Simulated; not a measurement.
S32Pb33: several calculations on one system

## 1. Relaxation

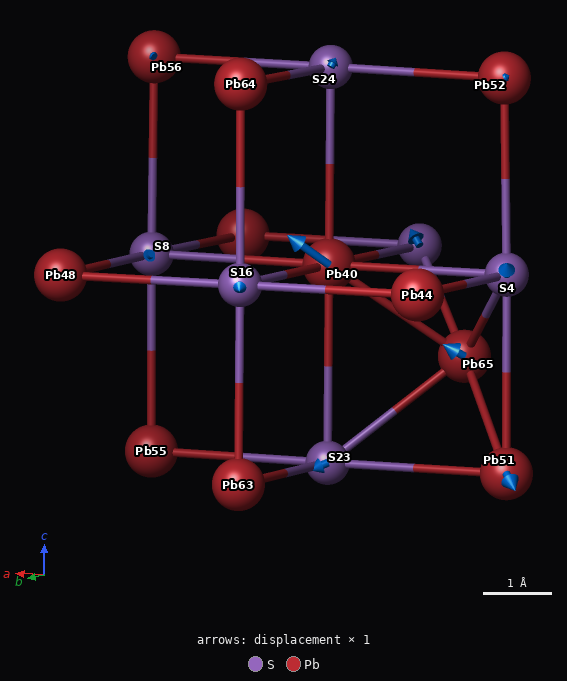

This is a relaxation of a defect cell of composition S$_{32}$Pb$_{33}$ (cell charge +1). The starting structure is drawn; blue arrows show the displacements, at their true length.

Style: ball-and-stick. Shown: the atoms within 4.2 Å of the atom that moves most (axes of the cell of the calculation (origin shifted)), from a free direction.

Theory: DFT, PBEsol, PAW, plane waves. Settings: plane-wave cutoff 420 eV; k-point mesh 1 × 1 × 1; mesh shifted by (0.25, 0.25, 0.25); collinear spin; atoms relaxed in a fixed cell; force threshold 0.03 eV/Å; at most 80 steps.

Q: Which element moves most?

A: Lead: up to 0.80 Å, against 0.33 Å for sulfur.

Q: What happened in the run?

A: The energy falls by 5.720 eV per cell of the calculation in 7 geometry steps. Largest force component: 3.5 eV/Å at the start, 0.0093 eV/Å at the end. The largest move is that of a Pb atom, 0.80 Å along [1 1 1]. By element the largest moves are Pb 0.80 Å, S 0.33 Å. The cell doesn't change. Among the contacts that change: Pb–S 2.943 → 3.540 Å, Pb–Pb 2.574 → 3.096 Å, Pb–S 2.960 → 3.398 Å, Pb–Pb 2.554 → 2.968 Å. Bond angles that change, for instance: S–Pb–S 89.8° → 109.9°, S–Pb–Pb 125.9° → 109.0°, S–Pb–Pb 123.9° → 109.1°. Cost: 10 s on 1 × NVIDIA GB200 with 8 threads of Arm Neoverse-V2, peak memory 2.1 GiB.

Limits of the set-up: the cell is charged, on a uniform background, and energies carry no finite-size correction.

## 2. Relaxation

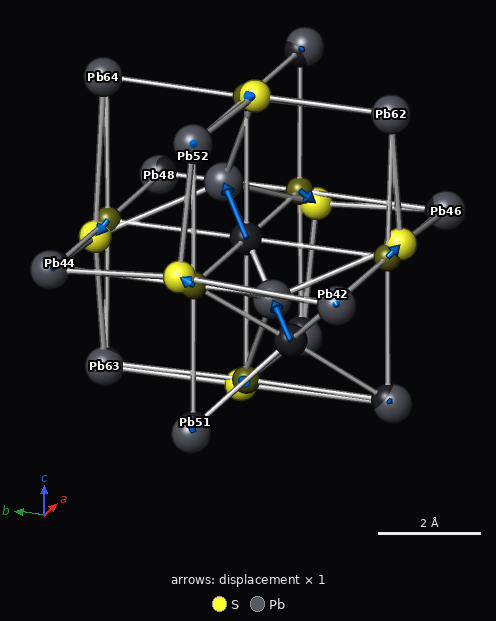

This is a relaxation of a defect cell of composition S32Pb33. The starting structure is drawn faded, the final one solid; blue arrows show the displacements, at their true length.

Style: ball-and-stick. Shown: the atoms within 5.0 Å of the atom that moves most (axes of the cell of the calculation (origin shifted)), from a free direction.

Method: DFT, PBEsol, PAW, plane waves. Settings: plane-wave cutoff 420 eV; k-point mesh 1 × 1 × 1; mesh shifted by (0.25, 0.25, 0.25); no spin polarisation; atoms relaxed in a fixed cell; force threshold 0.03 eV/Å; at most 80 steps.

### Atoms of which element are displaced furthest, and by how much?

Lead: up to 1.39 Å, against 0.43 Å for sulfur.

### Describe the change and its energy.

The energy falls by 6.215 eV per cell of the calculation in 9 geometry steps. The largest force component goes from 3.5 to 0.01 eV/Å. A Pb atom moves most: 1.39 Å along [1 1 1]. By element the largest moves are Pb 1.39 Å, S 0.43 Å. The cell doesn't change. Among the contacts that change: Pb–S 2.943 → 4.037 Å, Pb–Pb 2.552 → 3.215 Å, Pb–Pb 2.574 → 3.215 Å, Pb–Pb 2.594 → 3.216 Å. Among the angles between lasting bonds that change: S–Pb–Pb 125.9° → 91.7°, S–Pb–Pb 123.9° → 91.6°, S–Pb–S 89.8° → 119.9°. Cost: 7.5 s on 1 × NVIDIA GB200 with 8 threads of Arm Neoverse-V2, peak memory 2 GiB.

## 3. Defect

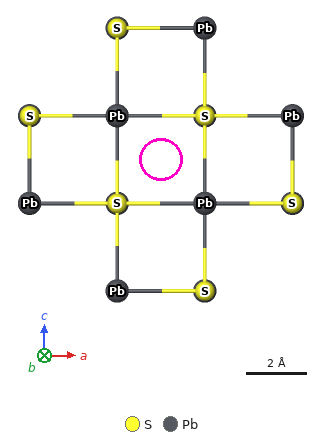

Perfect PbS. Style: ball-and-stick. Shown: the atoms within 5.4 Å of one point, in a slice 5.0 Å thick across the line of sight, along the b axis.

The calculation used an electronic-structure code, DFT, PBEsol, PAW, plane waves. (plane-wave cutoff 420 eV; k-point mesh 1 × 1 × 1; mesh shifted by (0.25, 0.25, 0.25); collinear spin) Fermi-Dirac smearing of 0.01 eV. A uniform background neutralises the charged cell. The axes drawn are those of the host's conventional cell.

An extra lead atom is put between the host's atoms (an interstitial) at the ringed place, in charge state +1. The supercell has 64 sites, and the atoms are relaxed at the host's cell.

**How do the neighbours respond?**

The Pb atom starts at a place that has, in the undisturbed host, about 4 Pb at 2.55 to 2.56 Å, 4 S at 2.55 to 2.56 Å around it and ends with 4 S at 2.74 to 3.13 Å, 4 Pb at 2.97 to 3.10 Å. Of the host's atoms, a lead atom moves furthest from its site, by 0.84 Å. The Pb atom itself moves about 0.42 Å from where it was put, the exact value depending on how a shift of the host is counted. The cell's net moment is 1.00 μB.

The relaxed defect, seen from the same direction:

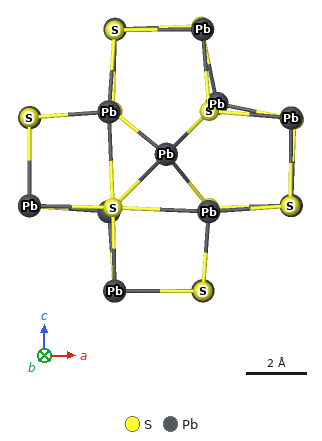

Limits of the set-up: the cell is charged, on a uniform background, and energies carry no finite-size correction.

## 4. Defect

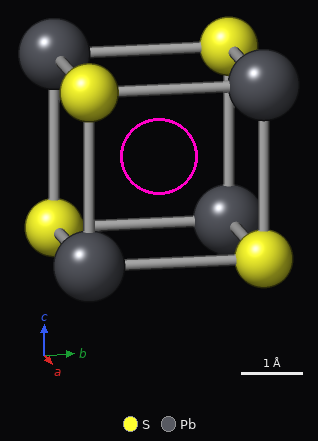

Perfect PbS. Style: ball-and-stick. Shown: the atoms within 3.8 Å of one point, slightly off an axis.

Theory: DFT, PBEsol, PAW, plane waves. (plane-wave cutoff 420 eV; k-point mesh 1 × 1 × 1; mesh shifted by (0.25, 0.25, 0.25); no spin polarisation) Fermi-Dirac smearing of 0.01 eV. A uniform background neutralises the charged cell. The axes drawn are those of the host's conventional cell.

An extra lead atom is put between the host's atoms (an interstitial) at the ringed place, in charge state +2. The supercell has 64 sites, and the atoms are relaxed at the host's cell.

Predict the relaxed surroundings of the defect.

The Pb atom starts at a place that has, in the undisturbed host, about 4 Pb at 2.55 to 2.56 Å, 4 S at 2.55 to 2.56 Å around it and ends with 4 S at 2.77 to 2.80 Å, 4 Pb at 3.06 to 3.07 Å. Of the host's atoms, a lead atom moves furthest from its site, by 0.52 Å.

The relaxed defect, seen from the same direction:

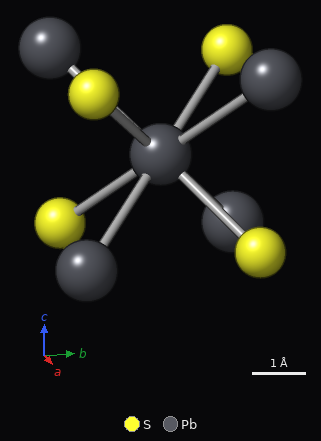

Limits of the set-up: the cell is charged, on a uniform background, and energies carry no finite-size correction.
